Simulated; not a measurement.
**Zn₆Cd₆Te₇Se₅ (interface cell): density, localisation and related maps**

Input file:

```
crystal:
  lattice:
    - [4.3055731906, 0.0, 0.0]
    - [0.0, 4.3055731906, 0.0]
    - [0.0, 0.0, 36.7989571828]
  atoms:
    - { symbol: Cd, position: [0.0, 0.0, 0.0019399739] }
    - { symbol: Se, position: [0.5, 0.0, 0.0433094796] }
    - { symbol: Cd, position: [0.5, 0.5, 0.0846615533] }
    - { symbol: Se, position: [0.0, 0.5, 0.1258727649] }
    - { symbol: Cd, position: [0.0, 0.0, 0.1671141716] }
    - { symbol: Se, position: [0.5, 0.0, 0.2083333333] }
    - { symbol: Cd, position: [0.5, 0.5, 0.2495524951] }
    - { symbol: Se, position: [0.0, 0.5, 0.2907939017] }
    - { symbol: Cd, position: [0.0, 0.0, 0.3320051134] }
    - { symbol: Se, position: [0.5, 0.0, 0.373357187] }
    - { symbol: Cd, position: [0.5, 0.5, 0.4147266928] }
    - { symbol: Te, position: [0.0, 0.5, 0.4625821357] }
    - { symbol: Zn, position: [0.0, 0.0, 0.5032482088] }
    - { symbol: Te, position: [0.5, 0.0, 0.5443308337] }
    - { symbol: Zn, position: [0.5, 0.5, 0.5853261499] }
    - { symbol: Te, position: [0.0, 0.5, 0.6263399176] }
    - { symbol: Zn, position: [0.0, 0.0, 0.6673312084] }
    - { symbol: Te, position: [0.5, 0.0, 0.7083333333] }
    - { symbol: Zn, position: [0.5, 0.5, 0.7493354583] }
    - { symbol: Te, position: [0.0, 0.5, 0.7903267491] }
    - { symbol: Zn, position: [0.0, 0.0, 0.8313405168] }
    - { symbol: Te, position: [0.5, 0.0, 0.872335833] }
    - { symbol: Zn, position: [0.5, 0.5, 0.9134184579] }
    - { symbol: Te, position: [0.0, 0.5, 0.954084531] }
scf:
  occupations: { method: gaussian, width: 0.02 }
  n_extra_bands: 6
output:
  eigenvalues: true
  write_density: true
  write_potential: true
  elf: true
  volumetric_format: npy
kpoints:
  mp_grid: { grid: [6, 6, 1] }
hamiltonian:
  xc: r2scan
```

Command:

```sh
dft run input.yaml --threads 4 --pin off --max-ram 11264MiB --backend cpu --events-out ev --progress --plain --runs-dir out
```

These are results of DFT r2SCAN, scalar-relativistic, plane waves, PAW, not measurements.

Core electrons are frozen (PAW), and the valence fields are smoothed inside the atomic spheres.

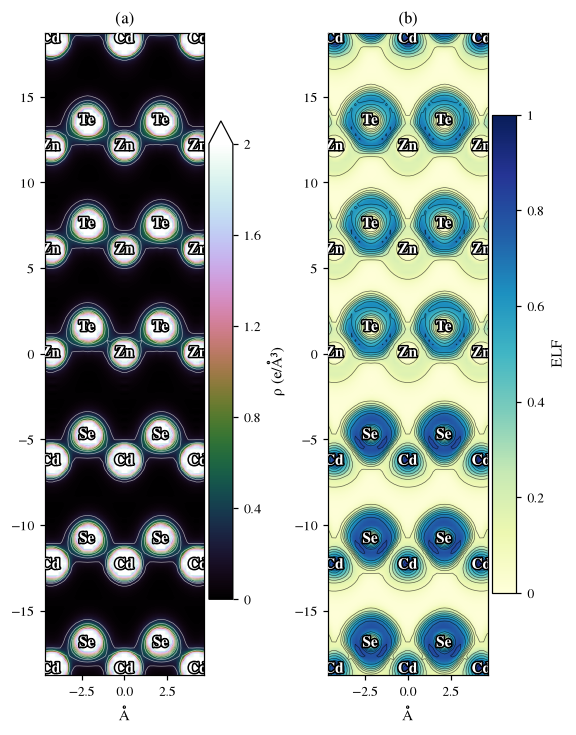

Figure 1. (a) valence pseudo-density; (b) electron localisation function on the (010) plane of the calculation cell.

> Interpret the plot.

Atoms in the plane: Cd, Se, Zn and Te. Zn–Te (2.63 Å): ρ at the midpoint is about 0.42 e/Å³, with its minimum of 0.38 e/Å³ about 1.1 Å from Zn; the ELF peaks at about 0.70 between the atoms. Cd–Se (2.64 Å): ρ is about 0.38 e/Å³ halfway; the ELF is about 0.40 at the midpoint. The density dies away to nearly zero in the voids. The features right at Cd lie inside the PAW spheres, where the map follows smoothed inner orbitals and isn't to be read closely.

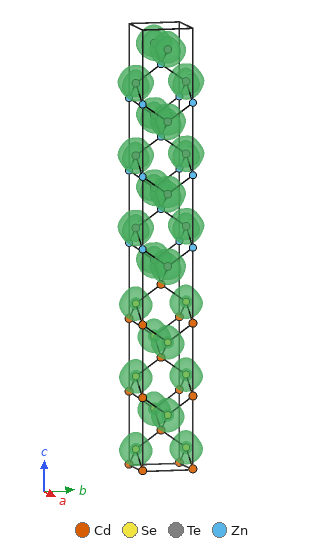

Figure 2. Isosurface of the electron localisation function at 0.6 (green), seen slightly off an axis. Core shells and regions of very low density are left out. Sticks mark near contacts.

> Identify the bonds, lone pairs and shells in this picture.

The ELF exceeds this value in five regions wrapped around Se (the valence shell of each) and seven regions wrapped around Te (the valence shell of each), counted in one cell of 24 atoms. Any copies at cell faces, edges or corners count once.


Zn–Te (2.62 Å): the ELF is about 0.65 at the midpoint. Cd–Se (2.63 Å): the ELF is about 0.40 at the midpoint.

> Metal or insulator at this level of theory?

It is gapped, with a Kohn–Sham gap of 0.94 eV at the computed k-points, an upper bound to the gap of this method.

Time and hardware: the r2SCAN single point behind this (24 atoms in its input) took 2 min on 4 threads of Arm Neoverse V1, with a peak memory of 4.9 GiB. The host was shared with other jobs. The program was a development build.
